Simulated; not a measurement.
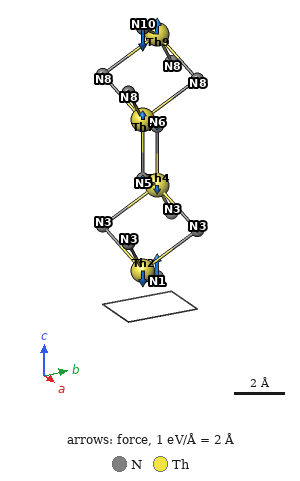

Starting geometry of a slab of composition Th2N3 (cut from the P-3m1 phase) with the computed forces as blue arrows. A ball-and-stick model of the cell of the calculation, outlined in the plane, without the vacuum, seen slightly off an axis.

The slab is the (0 0 1) face of Th2N3.

Theory: DFT PBE, scalar-relativistic, plane waves, PAW.

The input:
```yaml
crystal:
  lattice:
    - [3.9148184088, 0.0, 0.0]
    - [-1.9574092044, 3.3903321932, 0.0]
    - [0.0, 0.0, 25.5565717144]
  atoms:
    - { symbol: "N", position: [0.3333333333, 0.6666666667, 0.2934665918] }
    - { symbol: Th, position: [0.6666666667, 0.3333333333, 0.3197790118] }
    - { symbol: "N", position: [0.0, 0.0, 0.3797156611] }
    - { symbol: Th, position: [0.3333333333, 0.6666666667, 0.4396523103] }
    - { symbol: "N", position: [0.6666666667, 0.3333333333, 0.4659647303] }
    - { symbol: "N", position: [0.3333333333, 0.6666666667, 0.5340352697] }
    - { symbol: Th, position: [0.6666666667, 0.3333333333, 0.5603476897] }
    - { symbol: "N", position: [0.0, 0.0, 0.6202843389] }
    - { symbol: Th, position: [0.3333333333, 0.6666666667, 0.6802209882] }
    - { symbol: "N", position: [0.6666666667, 0.3333333333, 0.7065334082] }
basis:
  ecutwfc: 420
kpoints:
  mp_grid: { grid: [9, 9, 1] }
hamiltonian:
  xc: pbe
scf:
  occupations: { method: gaussian, width: 0.1 }
output:
  forces: true
  eigenvalues: true
  write_density: true
  write_potential: true
  elf: true
  volumetric_format: npy
relax:
  adjacent_minimum: "off"
  f_tol: 0.02
  max_steps: 60
efield:
  axis: 3
  dipole_correction: true
  ramp_width: 0.04
```

Run as
```bash
dft run input.yaml --threads 2 --pin off --max-ram 5632MiB --backend cpu --events-out ev --progress --plain --runs-dir out
```

> Is this structure relaxed? If not, where do the atoms go?

It isn't relaxed: the largest force vector, on N atoms, is 0.49 eV/Å. The final displacements follow the starting forces only in part (cosine between the two patterns 0.62). After 3 accepted moves (4 points after the start) the energy has fallen by 46.4 meV per cell of the calculation. Largest force component: 0.49 eV/Å at the start, 0.02 eV/Å at the end. The line search rejected the trial step at point 1 of the run, counted from 0. The largest moves relative to the layer's centre, 0.11 Å, are those of N1 and N10. N10 goes along the normal (−c). Largest moves by element: N 0.11 Å, Th 0.02 Å. The lattice vectors keep their values. Near-neighbour distances that change, for instance: N1–Th2 2.358 → 2.335 Å, N3–Th4 2.730 → 2.707 Å, N6–Th7 2.358 → 2.365 Å, N8–Th9 2.730 → 2.736 Å. Bond angles that change, for instance: N8–Th9–N10 162.4° → 160.2°.

The PBE relaxation behind this (10 atoms in its input) took 76 s (wall time) on 2 threads of Arm Neoverse V2, with a peak memory of 0.66 GiB. The host was shared with other jobs. The program was a development build.
